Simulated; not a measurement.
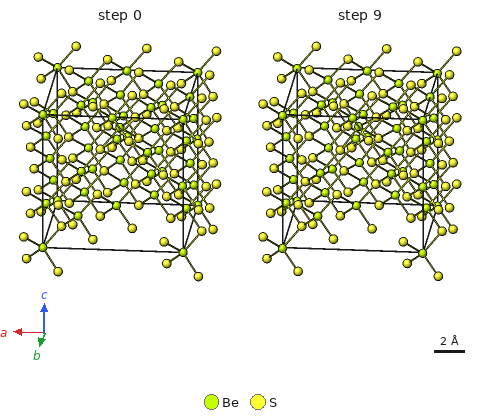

The structure of a defect cell of composition Be₃₃S₃₂ before (left) and after (right) a relaxation, at one scale.

A ball-and-stick model of the cell of the calculation (origin shifted), seen from a free direction.

The calculation used DFT, PBEsol, PAW, plane waves. Set-up: plane-wave cutoff 420 eV; k-point mesh 1 × 1 × 1; mesh shifted by (0.25, 0.25, 0.25); no spin polarisation; atoms relaxed in a fixed cell; force threshold 0.03 eV/Å; at most 80 steps.

Q: Summarise the run.

A: A Be atom moves most: 0.19 Å along [1 1 −3]. By element the largest moves are Be 0.19 Å, S 0.09 Å. The cell stays as it was. Near-neighbour distances that change, for instance: Be–S 2.046 → 2.193 Å, Be–S 2.164 → 2.294 Å, Be–S 2.020 → 2.136 Å, Be–S 2.081 → 2.192 Å. Among the angles between lasting bonds that change: S–Be–S 107.1° → 115.5°, Be–S–Be 69.4° → 77.3°, S–Be–S 110.5° → 103.1°. Over 9 geometry steps the energy falls by 1.251 eV per cell of the calculation. The largest force component goes from 1.3 to 0.025 eV/Å.

The PBEsol relaxation behind this (65 atoms in its input) took 52 s on 8 threads of Intel Xeon Platinum 8259CL. Command: `dft run in.yaml --threads 8 --pin off --max-ram 13300MiB --runs-dir r --events-out ev --progress --plain`. The host was shared, and the program was a development build.
